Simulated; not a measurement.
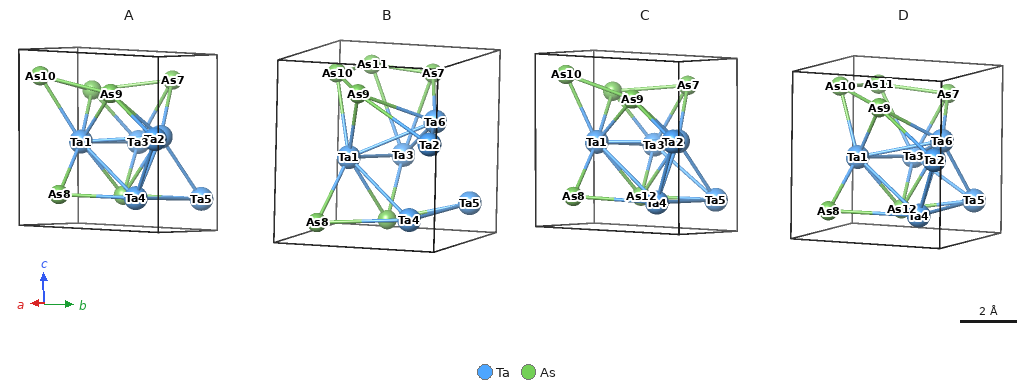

4 geometries from one relaxation of an amorphous cell of composition TaAs (coarse preliminary run), in shuffled order. The picture is a ball-and-stick view of the cell of the calculation, seen slightly off an axis.

Case: atoms packed at random at 1.25 times the crystal's volume.

Method: DFT PBE, scalar-relativistic, plane waves, PAW. Set-up: plane-wave cutoff 420 eV; k-point mesh 2 × 2 × 2; occupations gaussian; smearing width 0.1 eV; mesh shifted by (0.5, 0.5, 0.5); no spin polarisation; cell and atoms relaxed; force threshold 0.04 eV/Å; at most 70 steps.

> Put them in the order of the run, from the start to the converged end.

B, D, C, A. They are steps 0, 3, 7, 16, at +1392 meV per atom, +349 meV per atom, +55.4 meV per atom relative to the last. As10 moves most relative to the cell: 1.24 Å roughly along [2 −3 −1]. Largest moves by element: As 1.24 Å, Ta 0.80 Å. The drawn cell changes as follows: a 6.507 → 6.458 Å (−0.8 %), b 6.125 → 5.352 Å (−12.6 %), c 6.637 → 6.446 Å (−2.9 %), α 91.0° → 90.0°, β 93.8° → 82.4°, γ 91.5° → 90.0°; the volume changes by −16.3 %. Among the contacts that change: As9–As10 5.055 → 2.548 Å, Ta1–As11 4.448 → 2.789 Å, Ta6–As12 4.195 → 2.759 Å, As9–As11 2.380 → 3.721 Å. New near contacts form: Ta1–As11 (4.45 → 2.79 Å), Ta1–Ta6 (3.55 → 2.74 Å), Ta2–As10 (3.94 → 2.67 Å), Ta2–Ta3 (3.39 → 2.74 Å). Near contacts open: As10–As12 (2.38 → 3.64 Å), As11–As12 (2.38 → 3.44 Å), As7–As12 (2.38 → 3.20 Å), As8–As9 (2.38 → 3.43 Å). Bond angles that change, for instance: Ta4–As10–Ta6 68.4° → 124.7°, Ta4–As9–Ta6 71.2° → 118.3°, Ta1–As10–Ta4 123.3° → 170.4°. The energy falls by 1392 meV per atom in 15 accepted moves (16 points after the start). The largest force component goes from 6.1 to 0.018 eV/Å. Pressure: −9.46 GPa at the start and −0.10 GPa at the end. The SCF was repeated once at an unchanged geometry on a basis and grid sized afresh for the cell, which shifted the energy by 0.1 meV per atom at most.

Limits of the set-up: the k-point mesh may be coarse for a cell with partly filled bands; the periodic images lie only 6.1 Å apart, so the values are limited by the cell's size.

Time and hardware: the PBE cell relaxation behind this (12 atoms in its input) took 2.7 min of wall time on 2 threads of Arm Neoverse V1, with a peak memory of 0.61 GiB. Command: `dft run input.yaml --threads 2 --pin off --max-ram 5120MiB --backend cpu --events-out ev --progress --plain --runs-dir out`. The host was shared with other jobs. The program was a development build.
